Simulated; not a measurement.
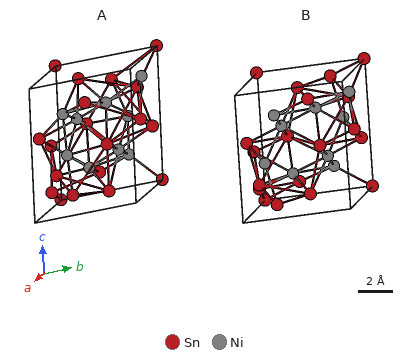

Two geometries of a crystal of Ni$_{3}$Sn$_{4}$ (a generated structure, set up in P1) (coarse preliminary run), drawn at one scale. One is the start of a relaxation, the other its converged end. A ball-and-stick model of the cell of the calculation, seen slightly off an axis.

The calculation used an electronic-structure code, DFT PBEsol, scalar-relativistic, plane waves, PAW. (plane-wave cutoff 420 eV; k-point mesh 2 × 2 × 2; occupations gaussian; smearing width 0.1 eV; mesh shifted by (0.5, 0.5, 0.5); no spin polarisation; cell and atoms relaxed; force threshold 0.04 eV/Å; at most 50 steps)

Question: Which one is relaxed?

Answer: Structure A is the relaxed one. Case: Ni and Sn exchanged on 5 pairs of sites drawn at random in a supercell of the crystal. The atom that moves furthest relative to the cell is a Sn atom (1.24 Å along [1 −3 −2]). By element the largest moves are Sn 1.24 Å, Ni 1.10 Å. Cell: a 6.571 → 7.083 Å (+7.8 %), b 7.145 → 6.864 Å (−3.9 %), c 8.562 → 9.110 Å (+6.4 %), α 74.7° → 69.7°, β 73.4° → 71.5°, γ 77.1° → 77.6°. Volume +6.6 %. Some distances before and after: Sn–Sn 2.608 → 4.592 Å, Ni–Sn 2.656 → 4.510 Å, Ni–Ni 4.502 → 2.712 Å, Ni–Sn 2.638 → 4.424 Å. New near contacts form, among them: Ni–Ni (3.46 → 2.48 Å), Ni–Ni (3.48 → 2.46 Å), Ni–Sn (3.25 → 2.47 Å), Ni–Sn (3.28 → 2.52 Å). Near contacts open, among them: Ni–Sn (2.64 → 4.42 Å), Ni–Sn (2.66 → 4.51 Å), Sn–Sn (2.61 → 4.59 Å), Sn–Sn (2.62 → 3.74 Å). Bond angles that change, for instance: Sn–Sn–Ni 59.2° → 111.8°, Sn–Sn–Sn 157.5° → 107.6°, Ni–Sn–Sn 167.2° → 119.0°. The space group stays P1 (No. 1). The energy falls by 16.320 eV per cell of the calculation in 14 accepted moves (15 points after the start). Largest force component: 6.4 eV/Å at the start, 0.029 eV/Å at the end. Pressure: 18.14 GPa at the start and 0.06 GPa at the end. The SCF was repeated once at an unchanged geometry on a basis and grid sized afresh for the cell, which shifted the energy by 28.3 meV per cell of the calculation at most. Cost: 5.3 min on 4 threads of Arm Neoverse V1, on a shared host, peak memory 1.7 GiB.

Limits of the set-up: an element that often carries a moment was run without spin polarisation.
